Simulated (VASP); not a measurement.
## Run report: Ga$_{3}$Sb, geometry relaxation (part 3 of 4)

The same run, continued: Ga$_{3}$Sb (P6/mmm, 4 atoms in the cell); Kohn-Sham DFT of a periodic cell, PBE, VASP PAW PBE potentials, recommended, no spin polarisation (VASP 6.6.1); cutoff 520 eV, 6×6×3 k-mesh, Gaussian smearing of 0.15 eV. The structure was made by a generator; it need not be a known phase.

Geometry of the input (Å; fractional positions):
```
3.7585  0.0000  0.0000
-1.8792  3.2549  0.0000
0.0000  0.0000  7.3256
Ga 0.3333  0.6667  0.5000
Ga 0.6667  0.3333  0.5000
Ga 0.0000  0.0000  0.5000
Sb 0.0000  0.0000  0.0000
```

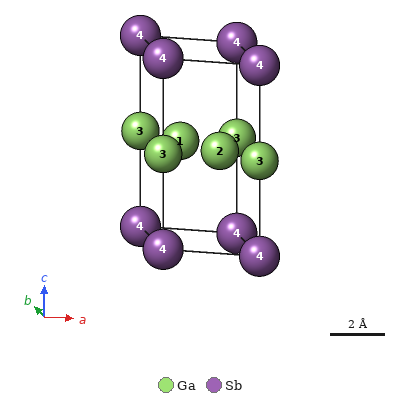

The starting structure (spheres-only view of the cell of the calculation, seen slightly off an axis; atoms are numbered from 1 in the order of the input).

### Parts of OUTCAR, continued
```
  FREE ENERGIE OF THE ION-ELECTRON SYSTEM (eV)
  ---------------------------------------------------
  free  energy   TOTEN  =        -9.5874503466 eV

  energy  without entropy=       -9.5387824434  energy(sigma->0) =       -9.56311639

--------------------------------------- Ionic step        3  -------------------------------------------

 number of electron      44.0000229 magnetization

------------------------ aborting loop because EDIFF is reached ----------------------------------------

  FORCE on cell =-STRESS in cart. coord.  units (eV):
  Direction    XX          YY          ZZ          XY          YZ          ZX
  --------------------------------------------------------------------------------------
  -------------------------------------------------------------------------------------
  Total        1.3348976      1.3348976     -6.3541111      0.0000000      0.0000000      0.0000000
  in kB       16.1453337     16.1453337    -76.8517706      0.0000000      0.0000000      0.0000000
  external PRESSURE =     -14.8537011 kB  Pullay stress =       0.0000000 kB

 VOLUME and BASIS-vectors are now :
 -----------------------------------------------------------------------------
  energy-cutoff  :      520.00
  volume of cell :      132.47
      direct lattice vectors                 reciprocal lattice vectors
     4.614002915  0.000000001  0.000000000     0.216731549  0.125130018 -0.000000000
    -2.307001450  3.995843736  0.000000000    -0.000000000  0.250260037  0.000000000
     0.000000000 -0.000000000  7.184973111     0.000000000 -0.000000000  0.139179366

 POSITION                                       TOTAL-FORCE (eV/Angst)
 -----------------------------------------------------------------------------------
     -0.00000      2.66390      3.59249        -0.000000     -0.000000     -0.000000
      2.30700      1.33195      3.59249         0.000000      0.000000      0.000000
      0.00000     -0.00000      3.59249        -0.000000     -0.000000     -0.000000
     -2.30700      3.99584      0.00000        -0.000000      0.000000     -0.000000
 -----------------------------------------------------------------------------------
    total drift:                                0.000000      0.000000      0.000000

  FREE ENERGIE OF THE ION-ELECTRON SYSTEM (eV)
  ---------------------------------------------------
  free  energy   TOTEN  =       -10.0279473821 eV

  energy  without entropy=       -9.9920495744  energy(sigma->0) =      -10.00999848

 E-fermi :   4.6667     XC(G=0):  -9.6155     alpha+bet :-10.0807

 val. band max:        4.5735855579   @ k =   0.3333   0.0000   0.3333
 cond. band min:       4.7474799849   @ k =   0.1667   0.0000   0.3333
 fundamental gap:      0.1738944269
 Fermi energy:         4.6666520407

 k-point     1 :       0.0000    0.0000    0.0000
  band No.  band energies     occupation
      1     -10.9025      2.00000
      2     -10.7198      2.00000
      3     -10.7198      2.00000
      4     -10.7129      2.00000
      5     -10.7129      2.00000
      6     -10.4942      2.00000
      7     -10.4361      2.00000
      8     -10.4361      2.00000
      9     -10.4054      2.00000
     10     -10.4054      2.00000
     11     -10.3487      2.00000
     12     -10.3487      2.00000
     13     -10.3288      2.00000
     14     -10.3182      2.00000
     15     -10.3181      2.00000
     16      -6.6879      2.00000
     17      -2.1920      2.00000
     18       0.1583      2.00000
     19       2.6608      2.00000
     20       2.6608      2.00000
     21       3.0952      2.00000
     22       3.3054      2.00000
     23       4.1161      2.00000
     24       4.1162      2.00000
     25       6.7282      0.00000
     26       7.1023      0.00000

 k-point     2 :       0.1667    0.0000    0.0000
  band No.  band energies     occupation
      1     -10.8938      2.00000
      2     -10.7325      2.00000
      3     -10.7264      2.00000
      4     -10.7237      2.00000
      5     -10.7199      2.00000
      6     -10.4994      2.00000
      7     -10.4477      2.00000
      8     -10.4431      2.00000
      9     -10.4316      2.00000
     10     -10.4253      2.00000
     11     -10.3363      2.00000
     12     -10.3316      2.00000
     13     -10.3190      2.00000
     14     -10.2831      2.00000
     15     -10.2815      2.00000
     16      -6.5076      2.00000
     17      -2.2754      2.00000
     18       0.3102      2.00000
     19       0.9106      2.00000
     20       1.9426      2.00000
     21       2.3233      2.00000
     22       4.3990      1.98838
     23       5.0623      0.00019
     24       5.9126      0.00000
     25       6.2814      0.00000
     26       7.1706      0.00000

 k-point     3 :       0.3333    0.0000    0.0000
  band No.  band energies     occupation
      1     -10.8822      2.00000
      2     -10.7888      2.00000
      3     -10.7490      2.00000
      4     -10.7312      2.00000
      5     -10.7168      2.00000
      6     -10.4880      2.00000
      7     -10.4851      2.00000
      8     -10.4356      2.00000
      9     -10.4227      2.00000
     10     -10.4144      2.00000
     11     -10.3512      2.00000
     12     -10.3390      2.00000
     13     -10.3209      2.00000
     14     -10.2416      2.00000
     15     -10.2034      2.00000
     16      -6.0341      2.00000
     17      -2.6988      2.00000
     18      -0.4956      2.00000
     19       0.6654      2.00000
     20       1.2064      2.00000
     21       1.9331      2.00000
     22       4.4689      1.93771
     23       5.4578      0.00000
     24       5.7765      0.00000
     25       7.0126      0.00000
     26       7.9496      0.00000

 k-point     4 :       0.5000    0.0000    0.0000
  band No.  band energies     occupation
      1     -10.8832      2.00000
      2     -10.8138      2.00000
      3     -10.7585      2.00000
      4     -10.7349      2.00000
      5     -10.7134      2.00000
      6     -10.4987      2.00000
      7     -10.4850      2.00000
      8     -10.4189      2.00000
      9     -10.4183      2.00000
     10     -10.4089      2.00000
     11     -10.3526      2.00000
     12     -10.3393      2.00000
     13     -10.3219      2.00000
     14     -10.2392      2.00000
     15     -10.1703      2.00000
     16      -5.6815      2.00000
     17      -3.1500      2.00000
     18      -0.8625      2.00000
     19       0.8815      2.00000
     20       0.9434      2.00000
     21       1.9008      2.00000
     22       4.0257      2.00000
     23       5.0361      0.00050
     24       5.7932      0.00000
     25       7.5586      0.00000
     26      17.3444      0.00000

 k-point     5 :       0.1667    0.1667    0.0000
  band No.  band energies     occupation
      1     -10.8843      2.00000
      2     -10.7648      2.00000
      3     -10.7569      2.00000
      4     -10.7271      2.00000
      5     -10.7199      2.00000
      6     -10.5072      2.00000
      7     -10.4638      2.00000
      8     -10.4331      2.00000
      9     -10.4328      2.00000
     10     -10.4065      2.00000
     11     -10.3496      2.00000
     12     -10.3326      2.00000
     13     -10.3193      2.00000
     14     -10.2544      2.00000
     15     -10.2236      2.00000
     16      -6.1758      2.00000
     17      -2.4864      2.00000
     18      -0.1684      2.00000
     19       0.5178      2.00000
     20       0.5669      2.00000
     21       3.5169      2.00000
     22       4.3082      1.99927
     23       4.9306      0.01283
     24       5.7421      0.00000
     25       6.3270      0.00000
     26       7.8510      0.00000

 [... the levels of 8 k-points are left out ...]

 k-point    14 :       0.3333    0.3333    0.3333
  band No.  band energies     occupation
      1     -10.8720      2.00000
      2     -10.8093      2.00000
      3     -10.8093      2.00000
      4     -10.7278      2.00000
      5     -10.7278      2.00000
      6     -10.5300      2.00000
      7     -10.4606      2.00000
      8     -10.4006      2.00000
      9     -10.4006      2.00000
     10     -10.3712      2.00000
     11     -10.3712      2.00000
     12     -10.3166      2.00000
     13     -10.2778      2.00000
     14     -10.2777      2.00000
     15     -10.1926      2.00000
     16      -4.9803      2.00000
     17      -2.7247      2.00000
     18      -2.1959      2.00000
     19      -2.1959      2.00000
     20       2.6609      2.00000
     21       2.6609      2.00000
     22       4.7825      0.27485
     23       6.5165      0.00000
     24       7.5797      0.00000
     25       7.8941      0.00000
     26       8.3603      0.00000

[... ionic steps 4 to 15 ...]

--------------------------------------- Ionic step       16  -------------------------------------------

 number of electron      44.0000311 magnetization

------------------------ aborting loop because EDIFF is reached ----------------------------------------

  FORCE on cell =-STRESS in cart. coord.  units (eV):
  Direction    XX          YY          ZZ          XY          YZ          ZX
  --------------------------------------------------------------------------------------
  -------------------------------------------------------------------------------------
  Total       -0.1852149     -0.1852149      0.5071198     -0.0000000      0.0000000      0.0000000
  in kB       -2.5975421     -2.5975420      7.1120907     -0.0000000      0.0000000      0.0000000
  external PRESSURE =       0.6390022 kB  Pullay stress =       0.0000000 kB

 VOLUME and BASIS-vectors are now :
 -----------------------------------------------------------------------------
  energy-cutoff  :      520.00
  volume of cell :      114.24
      direct lattice vectors                 reciprocal lattice vectors
     5.055969238  0.000000002 -0.000000000     0.197786013  0.114191808  0.000000000
    -2.527984610  4.378597798  0.000000000    -0.000000000  0.228383616 -0.000000000
    -0.000000000  0.000000000  5.160412575     0.000000000 -0.000000000  0.193782955

 POSITION                                       TOTAL-FORCE (eV/Angst)
 -----------------------------------------------------------------------------------
     -0.00000      2.91907      2.58021        -0.000000      0.000000     -0.000000
      2.52798      1.45953      2.58021        -0.000000     -0.000000      0.000000
     -0.00000      0.00000      2.58021         0.000000      0.000000      0.000000
     -2.52798      4.37860      0.00000         0.000000      0.000000      0.000000
 -----------------------------------------------------------------------------------
    total drift:                                0.000000      0.000000      0.000000

  FREE ENERGIE OF THE ION-ELECTRON SYSTEM (eV)
  ---------------------------------------------------
  free  energy   TOTEN  =       -11.2801223790 eV

  energy  without entropy=      -11.2563726356  energy(sigma->0) =      -11.26824751

--------------------------------------- Ionic step       17  -------------------------------------------

 number of electron      44.0000265 magnetization

------------------------ aborting loop because EDIFF is reached ----------------------------------------

  FORCE on cell =-STRESS in cart. coord.  units (eV):
  Direction    XX          YY          ZZ          XY          YZ          ZX
  --------------------------------------------------------------------------------------
  -------------------------------------------------------------------------------------
  Total       -0.3894485     -0.3894485     -0.2707725     -0.0000000      0.0000000      0.0000000
  in kB       -5.4454136     -5.4454135     -3.7860410     -0.0000000      0.0000000      0.0000000
  external PRESSURE =      -4.8922894 kB  Pullay stress =       0.0000000 kB

 VOLUME and BASIS-vectors are now :
 -----------------------------------------------------------------------------
  energy-cutoff  :      520.00
  volume of cell :      114.59
      direct lattice vectors                 reciprocal lattice vectors
     5.039814711  0.000000002 -0.000000000     0.198419993  0.114557836  0.000000000
    -2.519907347  4.364607567  0.000000000    -0.000000000  0.229115673 -0.000000000
    -0.000000000  0.000000000  5.209187840     0.000000000 -0.000000000  0.191968505

 POSITION                                       TOTAL-FORCE (eV/Angst)
 -----------------------------------------------------------------------------------
     -0.00000      2.90974      2.60459         0.000000     -0.000000     -0.000000
      2.51991      1.45487      2.60459        -0.000000      0.000000      0.000000
     -0.00000      0.00000      2.60459         0.000000      0.000000     -0.000000
      0.00000      0.00000      0.00000         0.000000     -0.000000     -0.000000
 -----------------------------------------------------------------------------------
    total drift:                                0.000000      0.000000      0.000000

  FREE ENERGIE OF THE ION-ELECTRON SYSTEM (eV)
  ---------------------------------------------------
  free  energy   TOTEN  =       -11.2915607911 eV

  energy  without entropy=      -11.2679920033  energy(sigma->0) =      -11.27977640

--------------------------------------- Ionic step       18  -------------------------------------------

 number of electron      44.0000193 magnetization

 Free energy of the ion-electron system (eV)
  ---------------------------------------------------
  ext. energy  EPLUGINS =         0.00000000
  ---------------------------------------------------
  free energy    TOTEN  =       -11.29470241 eV

  energy without entropy =      -11.27139021  energy(sigma->0) =      -11.28304631

 E-fermi :   3.6617     XC(G=0):  -9.0948     alpha+bet : -8.9584

 val. band max:        3.6074718723   @ k =   0.3333   0.0000   0.3333
 cond. band min:       3.7342036866   @ k =   0.0000   0.0000   0.3333
 fundamental gap:      0.1267318143
 Fermi energy:         3.6617101449
```

Timing: the PBE cell relaxation behind this (4 atoms in its input) took 2 min (wall time) on one MPI rank of Intel Xeon 6975P-C (Granite Rapids). The command was `mpirun -np 1 vasp_std > vasp.out`. The host was shared with other jobs.
